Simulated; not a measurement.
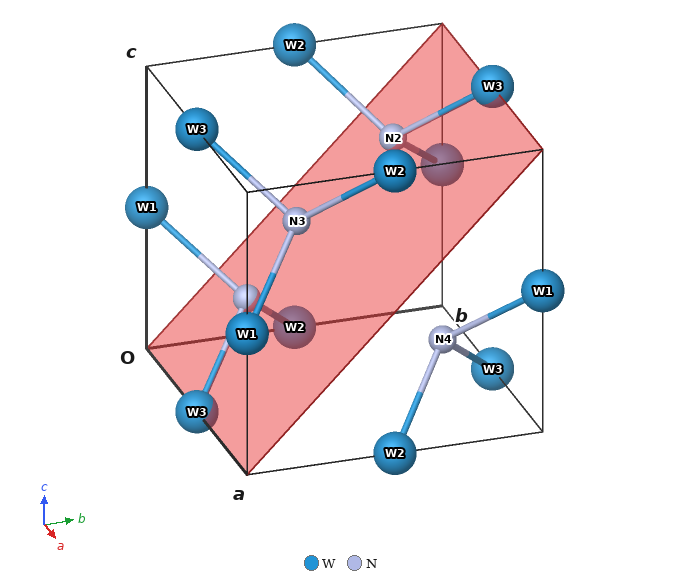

For W3N4, coordinates from a relaxation with DFT PBE, scalar-relativistic, plane waves, PAW; the starting structure was generated, so it need not be a known form of this composition: the shaded plane is a symmetry element of the crystal. Geometry calculated from the standardised cell; symmetry tolerance 0.002 Å.

a = 4.532 Å, b = 4.532 Å, c = 4.532 Å, α = 90.00°, β = 90.00°, γ = 90.00°.

```
atom       x       y       z
  W1  0.0000  0.0000  0.5000
  W2  0.0000  0.5000  0.0000
  W3  0.5000  0.0000  0.0000
  N1  0.2530  0.2530  0.2530
  N2  0.2530  0.7470  0.7470
  N3  0.7470  0.2530  0.7470
  N4  0.7470  0.7470  0.2530
```

**Is it a mirror or a glide plane, and what is the operation?**

It is a mirror plane, parallel to (0 1 −1), through (1/2, 1/2, 1/2): x, y, z → x, z, y.

**Onto which atom does it carry each atom (up to whole multiples of a, b and c)?**

W1 → W2, W2 → W1, W3 → W3, N1 → N1, N2 → N2, N3 → N4, N4 → N3.

**What is the crystal's space group?**

P-43m (No. 215).

Time and hardware: the PBE cell relaxation behind this (7 atoms in its input) took 69 s of wall time on one thread of Intel Xeon Platinum 8259CL (Skylake/Cascade Lake), with a peak memory of 0.45 GiB. The host was shared, so the time is rough. The program was a development build.
